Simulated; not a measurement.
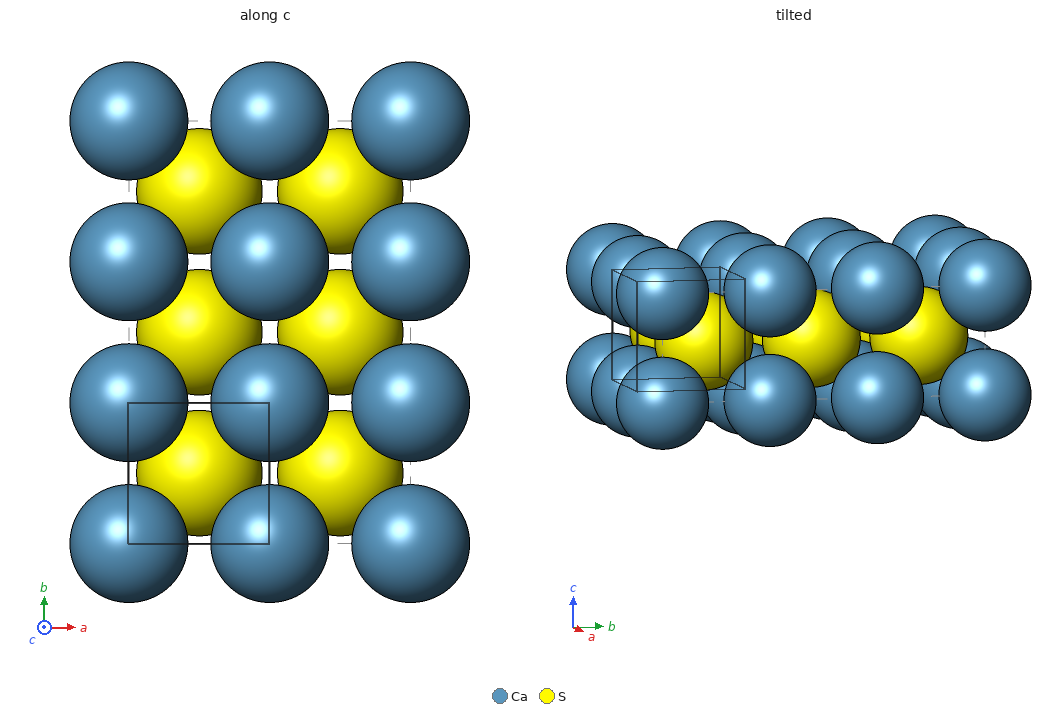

View along the c axis and slightly off an axis, drawn as a space-filling model. Solid lines give the conventional unit cell, repeated here 2×3×1 times.

CaS, space group Pm-3m (No. 221), a = 3.34 Å, b = 3.34 Å, c = 3.34 Å, α = 90.00°, β = 90.00°, γ = 90.00°.

Calculation details: DFT, r2SCAN, plane waves, PAW; cutoff 500 eV, Brillouin-zone sampling on an 8×8×8 mesh, no spin polarisation.

### Does it come out as a metal, or with a gap?

A semiconductor at this level, with a gap of 1.50 eV, indirect; the smallest direct gap is 1.62 eV.

### Is the cell compressed or stretched against its equilibrium volume?

The computed pressure is 9.7 GPa (compressed: it would expand).

Provenance: a structure type filled with these elements by a generator (whether the compound takes this form wasn't checked). The cell was then strained or its atoms displaced on purpose. It was run through an electronic-structure code as a DFT input.

At this level of theory the cell isn't at rest (compressed, at 10 GPa), so its distances can differ from those at equilibrium, the more so the softer the solid.

Timing: the r2SCAN single point behind this (2 atoms in its input) took 3 s of wall time on 4 threads (processor not recorded). Launch command: `dft run input.yaml --threads 4 --pin off --max-ram 3686MiB --backend cpu --events-out ev --progress --plain --runs-dir out`. The program was a development build.
